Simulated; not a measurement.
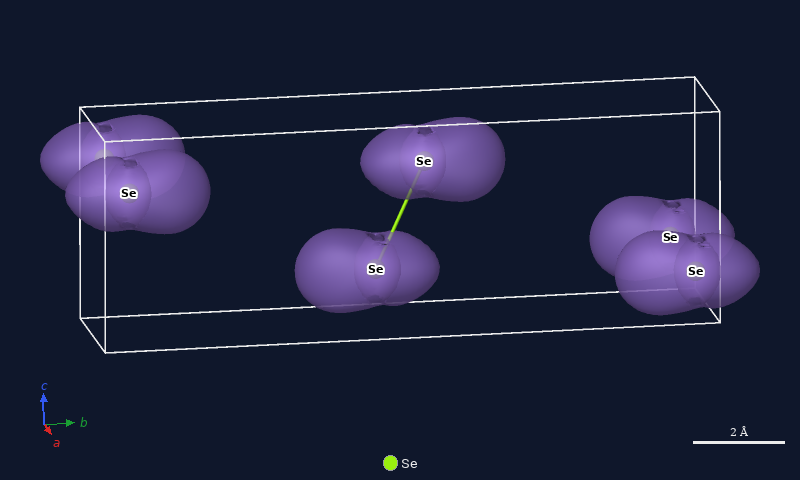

Figure 1: Se. Isosurface of the ELF at 0.7 (purple), seen slightly off an axis. Core shells and regions of very low density are left out. Sticks mark near contacts.

Space group C2/c; set up as Se, beta-Sn type; a generated structure, not necessarily the stable one; changed on purpose from its base cell (volume × 1.12); computed pressure about −3 GPa in this cell.

All numbers below come from an electronic-structure code, DFT, revPBE, plane waves (420 eV) with PAW, scalar-relativistic.

The calculation's input:

```
crystal:
  lattice:
    - [-5.0600229726, 4.6911004816, 1.4674034469]
    - [4.6911004816, -5.0600229726, 1.4674034469]
    - [3.7208016275, 3.7208016275, -2.1430856648]
  atoms:
    - { symbol: Se, position: [0.0851646124, 0.9148353876, 1.0] }
    - { symbol: Se, position: [0.6648353876, 0.3351646124, 0.5] }
hamiltonian:
  xc: revpbe
  pseudopotentials:
    kind: paw
    paw:
      Se: "pseudopotentials/Se.paw"
basis:
  ecutwfc: 420
  fft_grid_basis: typed
kpoints:
  mp_grid: { grid: [15, 15, 8], shift: [0, 0, 0] }
magnetization:
  spin_polarized: false
scf:
  occupations: { method: fermi_dirac, width: 0.1 }
  lower_state_search: "off"
output:
  stress: true
  write_density: true
  write_potential: true
  elf: true
  volumetric_format: npy
```

Below, planes, directions and counts refer to the conventional cell (a = 2.98 Å, b = 13.79 Å, c = 4.81 Å, α = 90.00°, β = 90.60°, γ = 90.00°).

**Describe the localisation domains.**

The surface consists of four regions wrapped around Se (the valence shell of each), counted in one cell of 4 atoms. Any copies at cell faces, edges or corners count once.

Values along some short contacts:
Se–Se (2.64 Å): the ELF peaks at about 0.75 between the atoms.

The revPBE equation of state behind this (2 atoms in its input) took 31 s of wall time on 2 threads of Arm Neoverse V1. The host was shared, and the program was a development build.
